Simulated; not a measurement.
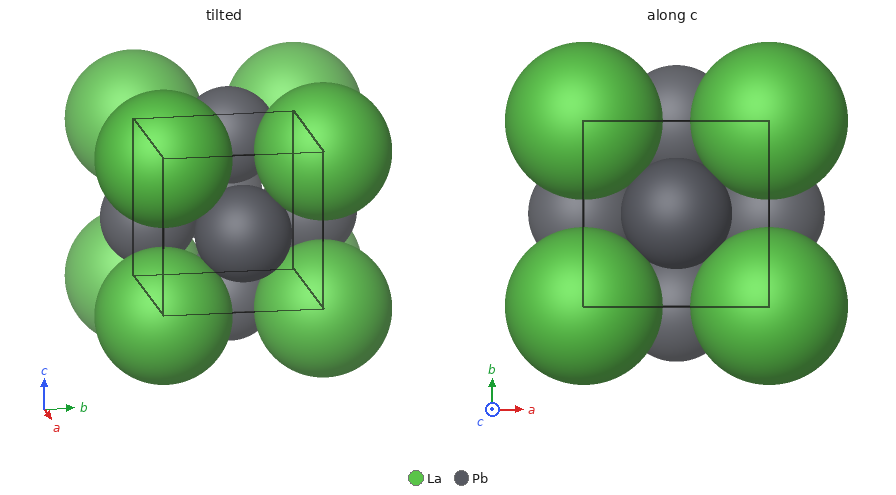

The figure gives a space-filling picture of the atoms, viewed slightly off an axis and along the c axis. The conventional unit cell is outlined; an atom on or near a face, edge or corner is repeated at each equivalent position. Cell: a = 4.86 Å, b = 4.86 Å, c = 4.86 Å, α = 90.00°, β = 90.00°, γ = 90.00°.

Shown is a generated cell, made by putting these elements into a known structure type (the compound may or may not exist in this form), as it stood before any relaxation. A calculation with the program used it as input.

Q: State composition, symmetry and coordination.

A: Its composition is LaPb$_{3}$. It belongs to space group Pm-3m (No. 221) and has a primitive cubic lattice. Structure type: Cu₃Au (L1₂) type. Atoms per cell: 4 (1 La, 3 Pb). Each La has twelve Pb in a cuboctahedral arrangement at about 3.4 Å. The coordination shell of Pb holds eight Pb and four La in a cuboctahedral arrangement (about 3.4 Å to Pb, 3.4 Å to La).

Level of theory and settings: unnamed code, DFT, PAW plane waves, PBE, spin-orbit, a basis cut at 420 eV, k-grid 7×7×7, Fermi-Dirac smearing of 0.1 eV, no moments seeded, so the run stays non-magnetic, spinor wavefunctions.

Q: Classify it as metallic or gapped, with the value.

A: No gap: in this calculation bands cross the Fermi level.

Q: What net charge does each kind of atom have (Bader)?

A: La +1.24 e; Pb -0.41 e.

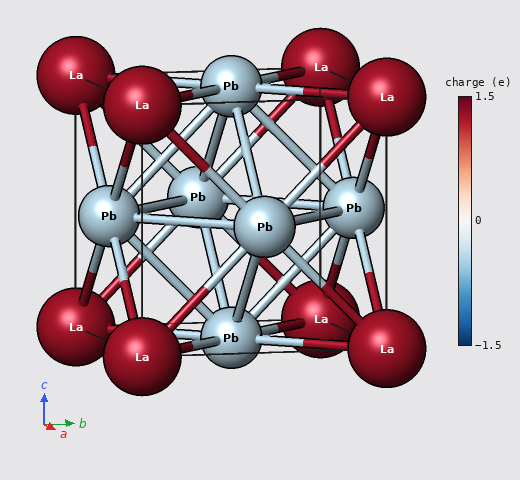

The atoms coloured by those charges. The run's cell of 4 atoms is drawn.

Q: Does this geometry sit at a stationary point of the energy?

A: No. All forces vanish to within 0.01 eV/Å. The pressure is 3.9 GPa, so the cell would expand.

Timing: the run behind this (4 atoms in its input) needed 60 s of wall time on 2 threads (processor not recorded). The program was a development build.
